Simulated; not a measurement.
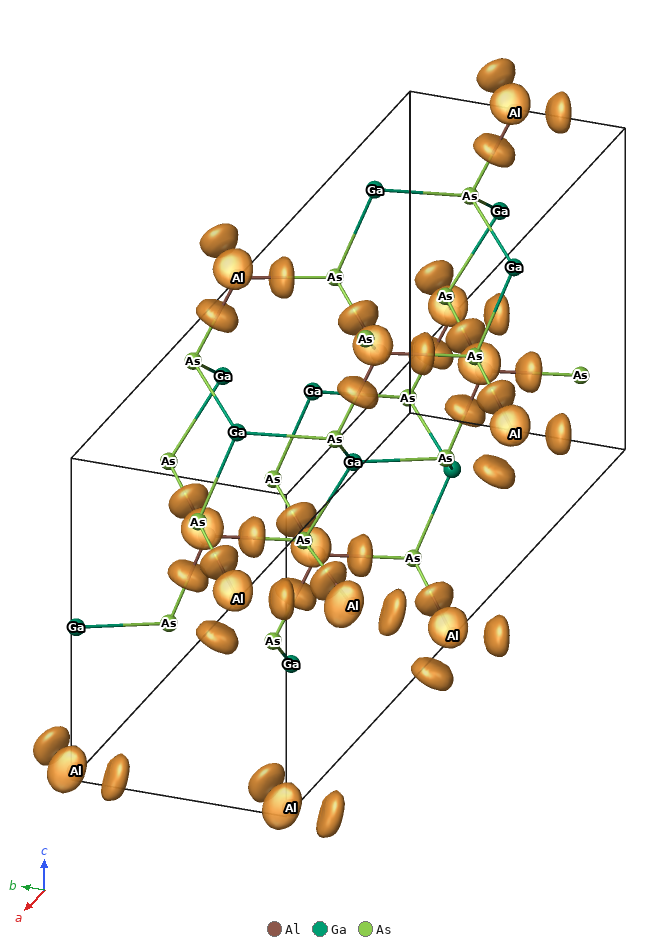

Figure. Al4Ga4As7. Isosurface of the ELF at 0.85 (orange), seen at an oblique angle. Only the valence region is drawn (cores and ρ < 0.01 e/Å³ removed). Sticks mark near contacts.

Space group Cm (the run itself found P1); a generated structure, not necessarily the stable one; computed without spin polarisation.

These are results of DFT r2SCAN, scalar-relativistic, plane waves, PAW, not measurements.

Core electrons are frozen (PAW), and the valence fields are smoothed inside the atomic spheres.

The calculation's input:

```
crystal:
  lattice:
    - [-4.029604, 2.326481, -6.55351]
    - [3.956874, 2.292954, -6.520311]
    - [-0.007331, -4.573279, -6.52034]
  atoms:
    - { symbol: Al, position: [0.5061194433, 0.9989751751, 0.4898547634] }
    - { symbol: Al, position: [0.0005251115, 0.4893187977, 0.4915406962] }
    - { symbol: Al, position: [0.5061097956, 0.4876475734, 0.0011933932] }
    - { symbol: Al, position: [0.0126117928, 0.0105529966, 0.0127705286] }
    - { symbol: Ga, position: [0.9885858242, 0.5515822127, 0.9721749927] }
    - { symbol: Ga, position: [0.4577653268, 0.0125130157, 0.0147224912] }
    - { symbol: Ga, position: [0.9885745452, 0.9699583256, 0.5538214329] }
    - { symbol: Ga, position: [0.5214234406, 0.4874623839, 0.4896648568] }
    - { symbol: As, position: [0.3738685796, 0.8647488655, 0.3827992755] }
    - { symbol: As, position: [0.8915165051, 0.3577314712, 0.3599491396] }
    - { symbol: As, position: [0.3738769375, 0.3805889924, 0.8669521639] }
    - { symbol: As, position: [0.8774582441, 0.3794070025, 0.8677447806] }
    - { symbol: As, position: [0.3805884115, 0.8665953658, 0.8688049593] }
    - { symbol: As, position: [0.8774640838, 0.8655285496, 0.3816237397] }
    - { symbol: As, position: [0.3754758803, 0.3724981181, 0.3747141549] }
basis:
  ecutwfc: 500
kpoints:
  mp_grid: { grid: [5, 5, 5] }
hamiltonian:
  xc: r2scan
scf:
  occupations: { method: gaussian, width: 0.1 }
  n_extra_bands: 8
output:
  forces: true
  stress: true
  eigenvalues: true
  populations: true
  dos:
    method: { smearing: { sigma: 0.1, scheme: gaussian } }
    projected: true
    de: 0.02
  write_density: true
  write_potential: true
  elf: true
  volumetric_format: npy
```

Launched as:

```sh
dft run input.yaml --threads 4 --pin off --max-ram 9216MiB --backend cpu --events-out ev --progress --plain --runs-dir out
```

Below, planes, directions and counts refer to the conventional cell (a = 13.82 Å, b = 7.93 Å, c = 8.04 Å, α = 90.00°, β = 125.35°, γ = 90.00°).

### Where are the electrons localised?

At this value the surface marks out 30 regions between bonded Al–As atoms, counted in one cell of 30 atoms. Regions shared between cells count once. Along the contacts the grid gives the following. Ga–As (2.40 Å): the ELF peaks at about 0.75 between the atoms. Al–As (2.40 Å): the ELF peaks at about 0.90 between the atoms.

Timing: the r2SCAN single point behind this (15 atoms in its input) took 52 s of wall time on 4 threads of AMD EPYC 9R45 (Zen 5), with a peak memory of 3 GiB. The host was shared with other jobs. The program was a development build.
